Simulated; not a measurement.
Cr$_{16}$H: several calculations on one system

### Relaxation

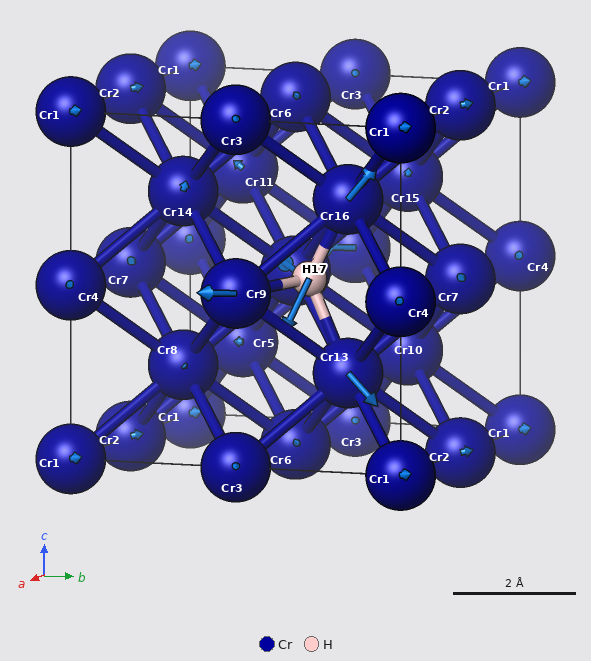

This is a relaxation of a defect cell of composition Cr16H. The starting structure is drawn; blue arrows show the displacements, 10 times their true length.

A ball-and-stick model of the cell of the calculation, seen slightly off an axis.

It is an interstitial H in bcc Cr. The run prepares the start of a later molecular dynamics calculation, from a guessed geometry.

Method: DFT PBE, scalar-relativistic, plane waves, PAW.

Input
```yaml
accuracy: low
crystal:
  lattice:
    - [5.76, 0.0, 0.0]
    - [0.0, 5.76, 0.0]
    - [0.0, 0.0, 5.76]
  atoms:
    - { symbol: Cr, position: [0.0, 0.0, 0.0], spin: 1.5 }
    - { symbol: Cr, position: [0.5, 0.0, 0.0], spin: 1.5 }
    - { symbol: Cr, position: [0.0, 0.5, 0.0], spin: 1.5 }
    - { symbol: Cr, position: [0.0, 0.0, 0.5], spin: 1.5 }
    - { symbol: Cr, position: [0.25, 0.25, 0.25], spin: 1.5 }
    - { symbol: Cr, position: [0.5, 0.5, 0.0], spin: 1.5 }
    - { symbol: Cr, position: [0.5, 0.0, 0.5], spin: 1.5 }
    - { symbol: Cr, position: [0.75, 0.25, 0.25], spin: 1.5 }
    - { symbol: Cr, position: [0.0, 0.5, 0.5], spin: 1.5 }
    - { symbol: Cr, position: [0.25, 0.75, 0.25], spin: 1.5 }
    - { symbol: Cr, position: [0.25, 0.25, 0.75], spin: 1.5 }
    - { symbol: Cr, position: [0.5, 0.5, 0.5], spin: 1.5 }
    - { symbol: Cr, position: [0.75, 0.75, 0.25], spin: 1.5 }
    - { symbol: Cr, position: [0.75, 0.25, 0.75], spin: 1.5 }
    - { symbol: Cr, position: [0.25, 0.75, 0.75], spin: 1.5 }
    - { symbol: Cr, position: [0.75, 0.75, 0.75], spin: 1.5 }
    - { symbol: H, position: [0.7472901, 0.631872, 0.516041] }
magnetization:
  spin_polarized: true
basis:
  ecutwfc: 420.0
kpoints:
  mp_grid: { grid: [2, 2, 2] }
hamiltonian:
  xc: pbe
scf:
  occupations: { method: fermi_dirac, width: 0.05 }
  lower_state_search: "off"
relax:
  f_tol: 0.08
  max_steps: 25
  adjacent_minimum: "off"
output:
  write_density: true
  write_potential: true
  elf: true
  volumetric_format: npy
```

Command:
```bash
dft run input.yaml --threads 2 --pin off --max-ram 5120MiB --backend cpu --events-out ev --progress --plain --runs-dir out
```

> What did the optimiser do to the structure, and how much energy did it gain?

The largest move is that of H17, 0.100 Å roughly along [0 −1 −2]. Largest moves by element: H 0.100 Å, Cr 0.080 Å. The lattice vectors keep their values. Among the contacts that change: Cr16–H17 1.510 → 1.686 Å, Cr12–Cr13 2.494 → 2.623 Å, Cr13–Cr16 2.880 → 2.764 Å, Cr12–H17 1.617 → 1.685 Å. Bond angles that change, for instance: Cr9–H17–Cr13 97.3° → 102.2°, Cr12–H17–Cr16 105.8° → 101.8°, Cr13–H17–Cr16 129.3° → 125.4°. Over 3 geometry steps the energy falls by 0.359 eV per cell of the calculation. The largest force component goes from 2.7 to 0.057 eV/Å. The program noted that the starting moments weren't kept.

Limits of the set-up: the k-point mesh may be coarse for a cell with partly filled bands; the program's low-accuracy preset was used; the periodic images lie only 5.8 Å apart, so the values are limited by the cell's size.

### Dynamics

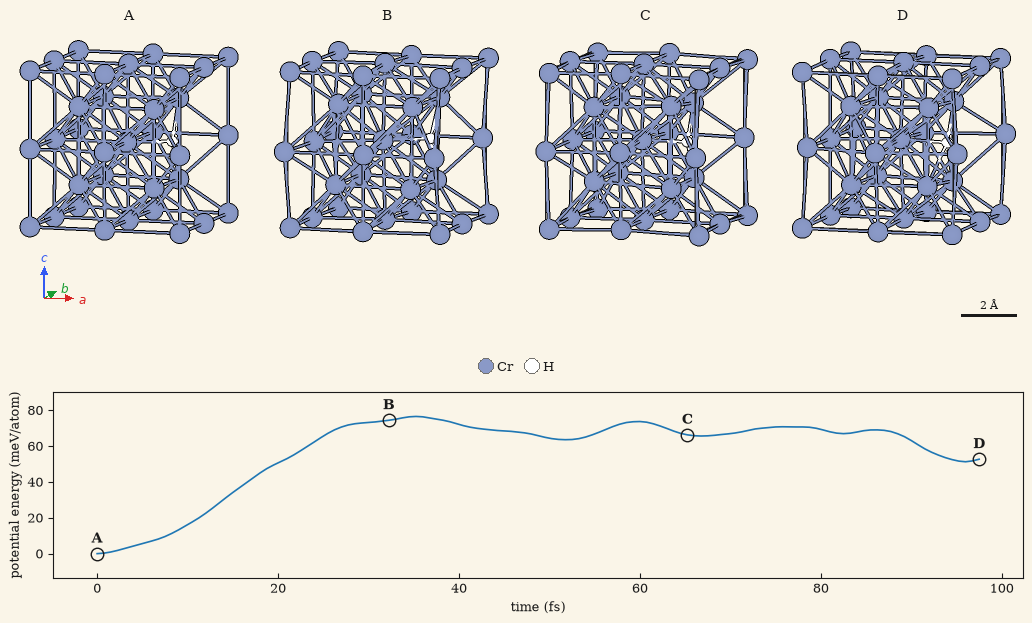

First-principles dynamics of Cr with an interstitial H (17 atoms in the cell), 98 fs long. Frames (A at 0 fs, B at 32 fs, C at 65 fs, D at 98 fs) and the history of the run. The picture is a ball-and-stick view of the simulation cell, seen slightly off an axis. Bonds to atoms that aren't drawn are left out.

These are results of DFT PBE, scalar-relativistic, plane waves, PAW, not measurements. Set-up: plane-wave cutoff 420 eV; k-point mesh 2 × 2 × 2; Fermi-Dirac smearing 0.05 eV; spin collinear; low-accuracy preset; Langevin thermostat (NVT); set temperature 600 K; time step 0.75 fs; friction 0.02 per fs.

What happens in this trajectory?

Answer. In the second half of the run the atoms are, in the root-mean-square, this far from where they began (common drift taken out): H 0.20 Å, Cr 0.11 Å. The run lasts only 98 fs, too short to tell vibration from diffusion. The mean temperature in the second half is 593 K (standard deviation 100 K). The potential energy in the second half lies on average 66.1 meV per atom above the first frame.

Limits of the set-up: the k-point mesh may be coarse for a cell with partly filled bands; the program's low-accuracy preset was used; the periodic images lie only 5.8 Å apart, so the values are limited by the cell's size.

### Dynamics

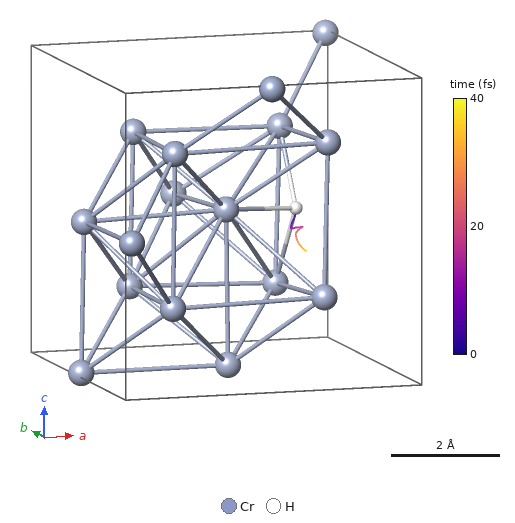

A Born-Oppenheimer molecular dynamics run of Cr with an interstitial H (17 atoms in the cell), 40 fs long. It starts from the last geometry of an earlier run, with fresh velocities. Lines trace each atom's path, coloured by time; spheres stand at the starting positions. Seen slightly off an axis in the simulation cell.

Computed with DFT PBE, scalar-relativistic, plane waves, PAW. Set-up: plane-wave cutoff 420 eV; k-point mesh 2 × 2 × 2; Fermi-Dirac smearing 0.05 eV; spin collinear; low-accuracy preset; Langevin thermostat (NVT); set temperature 840 K; time step 0.5 fs; friction 0.02 per fs.

The input:
```yaml
accuracy: low
crystal:
  lattice:
    - [5.76, 0.0, 0.0]
    - [0.0, 5.76, 0.0]
    - [0.0, 0.0, 5.76]
  atoms:
    - { symbol: Cr, position: [-0.00775981, -0.00231203, -0.00807333], spin: 1.5 }
    - { symbol: Cr, position: [0.49564155, 0.00304018, -0.01146589], spin: 1.5 }
    - { symbol: Cr, position: [0.01262123, 0.51000736, 0.00863791], spin: 1.5 }
    - { symbol: Cr, position: [0.02322476, 0.00604451, 0.50871199], spin: 1.5 }
    - { symbol: Cr, position: [0.23906451, 0.24945177, 0.24698775], spin: 1.5 }
    - { symbol: Cr, position: [0.50550934, 0.50215695, 0.01184714], spin: 1.5 }
    - { symbol: Cr, position: [0.47876171, -0.00301236, 0.49406757], spin: 1.5 }
    - { symbol: Cr, position: [0.74728017, 0.24008893, 0.26096451], spin: 1.5 }
    - { symbol: Cr, position: [0.01814608, 0.49764003, 0.50246109], spin: 1.5 }
    - { symbol: Cr, position: [0.24885411, 0.73923465, 0.24408132], spin: 1.5 }
    - { symbol: Cr, position: [0.24008901, 0.23069439, 0.75432579], spin: 1.5 }
    - { symbol: Cr, position: [0.4914326, 0.47866249, 0.52251554], spin: 1.5 }
    - { symbol: Cr, position: [0.74812774, 0.76277893, 0.22685828], spin: 1.5 }
    - { symbol: Cr, position: [0.75847805, 0.23794641, 0.76520197], spin: 1.5 }
    - { symbol: Cr, position: [0.26103281, 0.73873355, 0.74633971], spin: 1.5 }
    - { symbol: Cr, position: [0.75932879, 0.75166439, 0.73901148], spin: 1.5 }
    - { symbol: H, position: [0.76477016, 0.59772631, 0.4951513] }
magnetization:
  spin_polarized: true
basis:
  ecutwfc: 420.0
kpoints:
  mp_grid: { grid: [2, 2, 2] }
hamiltonian:
  xc: pbe
scf:
  occupations: { method: fermi_dirac, width: 0.05 }
  lower_state_search: "off"
md:
  timestep: 0.5
  n_steps: 80
  ensemble: nvt_langevin
  temperature: 840.0
  initial_velocities: maxwell_boltzmann
  seed: 557890
  friction: 0.02
```

Launched with:
```bash
dft run input.yaml --threads 2 --pin off --max-ram 5120MiB --backend cpu --events-out ev --progress --plain --runs-dir out
```

Q: Describe the motion.

A: Root-mean-square distances from the starting positions over the second half, with the common drift of all atoms taken out: H 0.76 Å, Cr 0.14 Å. The run lasts only 40 fs, too short to tell vibration from diffusion. Over the second half the temperature averages 610 K (spread ±56 K). The potential energy still changes at the end, so equilibrium isn't shown. The potential energy in the second half lies on average 35.0 meV per atom above the first frame.

Limits of the set-up: the k-point mesh may be coarse for a cell with partly filled bands; the program's low-accuracy preset was used; the periodic images lie only 5.8 Å apart, so the values are limited by the cell's size.

Wall-clock times with 17 atoms in the input: PBE relaxation, 1.9 min; PBE dynamics run (2 runs), 18 to 27 min each. They ran on 2 threads of Arm Neoverse V2. This isn't a like-for-like benchmark. The hosts were shared with other jobs. The program was a development build.
